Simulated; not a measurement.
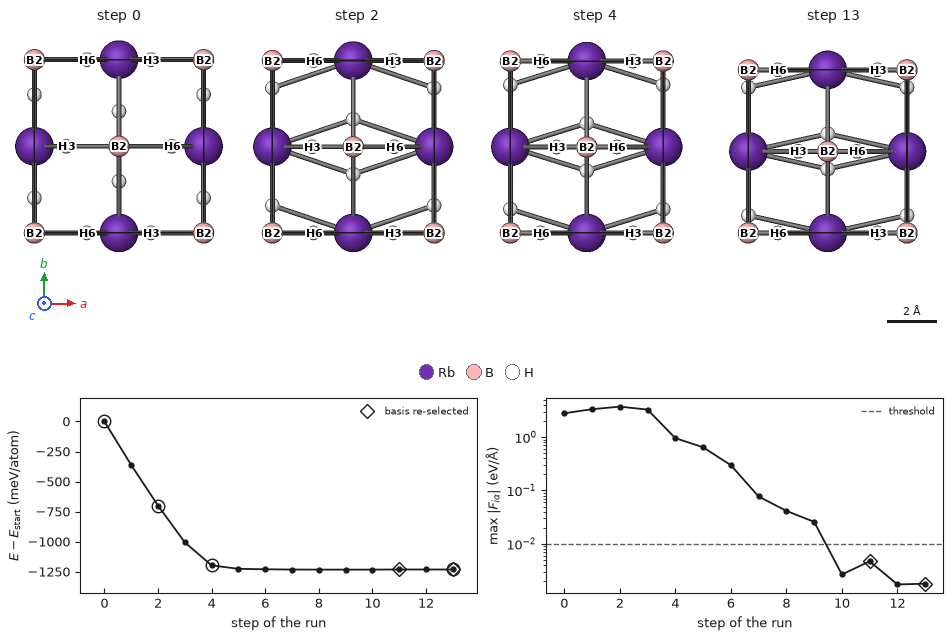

Frames of a relaxation of solid RbBH$_{4}$ (built on the AlSbO4-65 type type), marked on the history of the run. A ball-and-stick model of the conventional cell (2 times the calculation's cell), seen along the c axis. Lengths and directions refer to the drawn axes.

Theory: DFT, PBEsol, plane waves, PAW. Settings: plane-wave cutoff 420 eV; k-point mesh 4 × 4 × 6; occupations fermi dirac; smearing width 0.03 eV; no spin polarisation; cell and atoms relaxed; force threshold 0.01 eV/Å; at most 120 steps.

Describe the path.

The largest moves relative to the cell, 0.81 Å, are those of H atoms. B and Rb stay in place. Cell: a 6.947 → 6.513 Å (−6.2 %), b 7.117 → 6.697 Å (−5.9 %), c 3.332 → 3.074 Å (−7.7 %). Volume −18.6 %. Some distances before and after: B–H 2.159 → 1.210 Å, H–Rb 2.121 → 2.625 Å, H–Rb 2.122 → 2.559 Å, H–Rb 3.759 → 3.336 Å. Bond angles that change, for instance: H–Rb–H 103.4° → 73.8°, Rb–H–Rb 103.4° → 73.8°, H–Rb–H 76.6° → 106.2°. The space group stays Cmmm (No. 65). Over 11 accepted moves (13 points after the start) the energy falls by 1231 meV per atom. Largest force component: 2.8 eV/Å at the start, 0.0018 eV/Å at the end. The pressure goes from −4.20 to 0.01 GPa. At 2 points the geometry stayed and the basis and grid were re-selected for the new cell (energy shift of 1.1 meV per atom at most each time). Energy changes below include the shifts from bases selected anew. From step 0 to 2: H atoms move most (0.38 Å), volume −6.1 %, energy −699 meV per atom. From step 2 to 4: H atoms move most (0.36 Å), volume −8.0 %, energy −498 meV per atom. From step 4 to 13: H atoms move most (0.20 Å), volume −5.7 %, energy −34.3 meV per atom.

The PBEsol relaxation behind this (6 atoms in its input) needed 12 s of wall time on 2 threads of Arm Neoverse V2, with a peak memory of 0.34 GiB. Launch command: `dft run input.yaml --threads 2 --pin off --max-ram 2211MiB --backend cpu --events-out ev --progress --plain --runs-dir out`. The host was shared with other jobs. The program was a development build.
